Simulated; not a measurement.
System: rocksalt MgO, space group Fm-3m, 2 atoms in the primitive cell, relaxed with r2SCAN; unstrained, cubic a = 4.204 Å. The cell is strained along x with the other two lengths held; symmetry fixes the atoms. Points keep the names of the unstrained cell; those that the strain makes unlike carry their directions on the cubic axes x, y, z. Method: PBE, built-in PAW set, no spin polarisation, no spin-orbit coupling, 10×10×10 k mesh, 420 eV cutoff, Fermi-Dirac smearing of 0.02 eV.

At 0 % the lowest conduction levels at the points plotted lie 4.80 eV (Γ), 7.95 eV (L), 9.15 eV (X [010]/[001]) and 9.15 eV (X [100]) above the valence top at Γ.

Q: How does each level move from −0.35 % to +4.46 %?

A: Γ falls by 0.51 eV, L falls by 0.36 eV, X [010]/[001] falls by 0.26 eV and X [100] rises by 0.21 eV. Unstrained, the X points are equivalent. At +4.46 % the lowest conduction level is 8.91 eV at X [010]/[001] and 9.34 eV at X [100] above the valence top, a splitting of 0.43 eV, or 96 meV for each 1 % of strain on average. The lowest is the one at Γ, over the whole range, so among these points the gap stays direct.

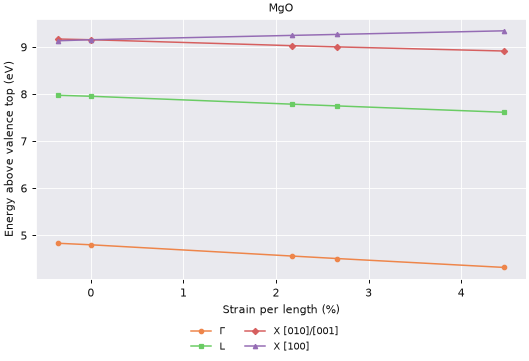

Lowest conduction level at each named k point, counted from the valence-band top at Γ.

| strain | Γ (eV) | L (eV) | X [010]/[001] (eV) | X [100] (eV) |
| --- | --- | --- | --- | --- |
| −0.35 % | 4.83 | 7.97 | 9.17 | 9.13 |
| 0 % | 4.80 | 7.95 | 9.15 | 9.15 |
| +2.17 % | 4.56 | 7.79 | 9.03 | 9.25 |
| +2.66 % | 4.50 | 7.75 | 9.00 | 9.27 |
| +4.46 % | 4.32 | 7.61 | 8.91 | 9.34 |

The strain splits the threefold valence top at Γ, and levels count from its highest part. LDA, GGA and most meta-GGA functionals understate gaps.

Timing: 5 timed runs behind this (PBE single point; inputs of 2 atoms) needed 0.32 to 1.1 s of wall time each (median 0.71 s), on 4 threads of Intel Xeon Platinum 8259CL (Skylake/Cascade Lake) or Intel Xeon Platinum 8488C (Sapphire Rapids), where recorded. Some hosts were shared, so the times are rough. The program was a development build.
